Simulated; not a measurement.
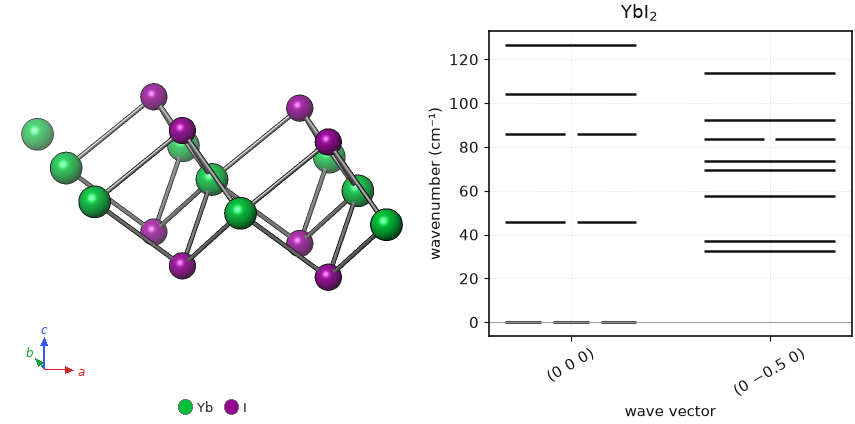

The plot gives the computed phonon frequencies at several wave vectors (in fractions of the reciprocal vectors of the given cell) for YbI₂, space group P-6m2 (No. 187) (cell built by us, not taken from a database). Imaginary frequencies are drawn as negative. The slab (repeated in the plane, vacuum cut away) is drawn beside the plot.

The given structure:
```yaml
crystal:
  lattice:
    - [4.34625, 0.00000, 0.00000]
    - [-2.17312, 3.76396, 0.00000]
    - [0.00000, 0.00000, 12.23503]
  atoms:
    - { symbol: Yb, position: [0.00000, 0.00000, 0.50000] }
    - { symbol: I, position: [0.66667, 0.33333, 0.65936] }
    - { symbol: I, position: [0.66667, 0.33333, 0.34064] }
```

Method: harmonic phonon frequencies at the irreducible points of a q mesh with atoms at rest in the given cell, q in fractions of the reciprocal cell vectors, no long-range term at q = 0, imaginary frequencies are negative, the first points where there are many; plane waves with PAW datasets. Level: PBE, no spin polarisation.

wave cutoff 420 eV; k mesh 6×6×4; occupations fixed; pressure 0 GPa; phonon method linear response; q mesh 2×2×1.

Q: Is the structure dynamically stable by these modes?

A: No frequency is imaginary, so the structure is stable to these displacements at the wave vectors computed.

Q: What is the highest frequency?

A: The highest mode among the wave vectors computed lies at 126.7 cm⁻¹, at (0 0 0) (at the zone centre itself the field of polar modes is left out).

Caveats: f shell without U; phonon dipole term of periodic stack.

The computed values:

```csv
at,frequency (cm⁻¹)
(0 0 0),0.0
(0 0 0),0.0
(0 0 0),0.0
(0 0 0),45.9
(0 0 0),45.9
(0 0 0),85.9
(0 0 0),85.9
(0 0 0),104.4
(0 0 0),126.7
(0 -0.5 0),32.6
(0 -0.5 0),37.1
(0 -0.5 0),57.5
(0 -0.5 0),69.4
(0 -0.5 0),73.8
(0 -0.5 0),83.7
(0 -0.5 0),84.3
(0 -0.5 0),92.2
(0 -0.5 0),113.9
```

Timing: the PBE phonon run behind this needed 9.8 min on one thread of Intel Xeon Platinum 8259CL (Skylake/Cascade Lake), with a peak memory of 1.7 GiB. Command: `dft run input.yaml --threads 1 --pin off --max-ram 2560MiB --backend cpu --events-out ev --progress --plain --runs-dir out`. The host was shared with other jobs. The program was a development build.
